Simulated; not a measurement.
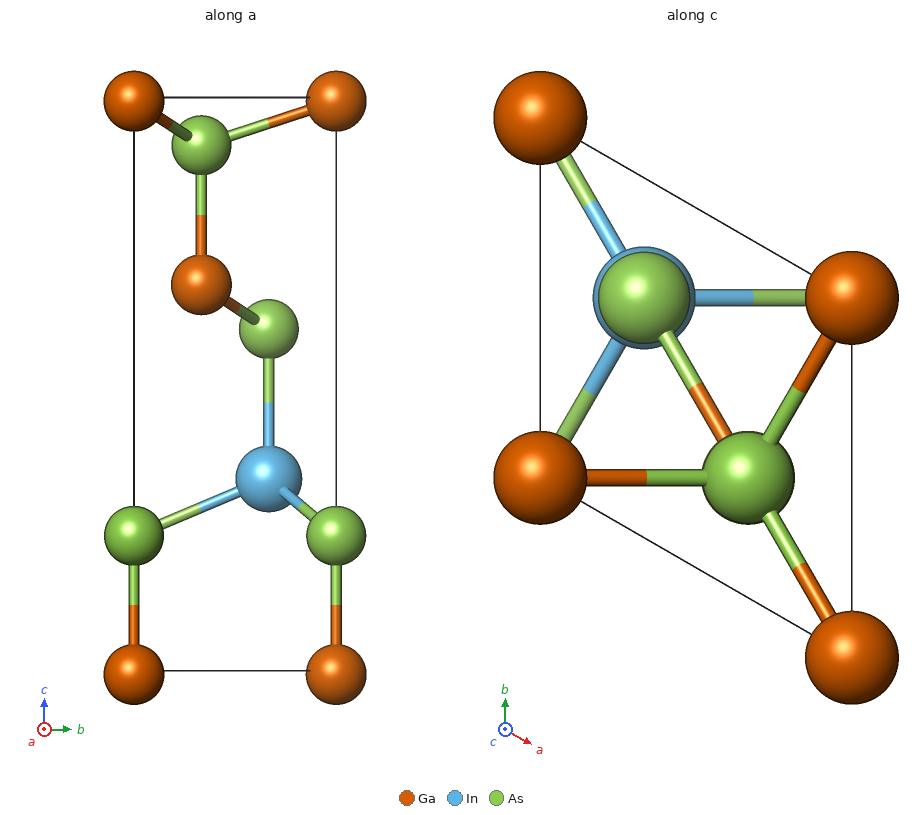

Crystal structure, ball-and-stick style, seen along the a axis and along the c axis. The frame is the conventional unit cell; atoms at its boundary are shown with their periodic copies.

InGa$_{2}$As$_{3}$, space group P3m1 (No. 156), a = 4.11 Å, b = 4.11 Å, c = 10.09 Å, α = 90.00°, β = 90.00°, γ = 120.00°.

Setup: unnamed code, DFT, HSE06, plane waves, PAW; a kinetic-energy cutoff of 420 eV, a 6×6×2 k-point mesh, Fermi-Dirac smearing of 0.02 eV, no spin polarisation.

### How large a gap does the method give, if there is one?

A semiconductor at this level, with a gap of 0.65 eV, direct.

### Which way would the volume go on relaxing?

The computed pressure is 0.3 GPa (compressed: it would expand).

The model was built from a structure type filled with these elements by a generator (whether the compound takes this form wasn't checked). Earlier steps of the study, as a rule a relaxation of our own, may have changed the cell and positions, so they can lie some per cent off the listed ones. An electronic-structure calculation with the program was run on it.

Timing: the HSE06 single point behind this (6 atoms in its input) took 2.8 min of wall time on 4 threads of Arm Neoverse V2, with a peak memory of 3.5 GiB. Command: `dft run input.yaml --threads 4 --pin off --max-ram 6451MiB --backend cpu --events-out ev --progress --plain --runs-dir out`. The host was shared with other jobs. The program was a development build.
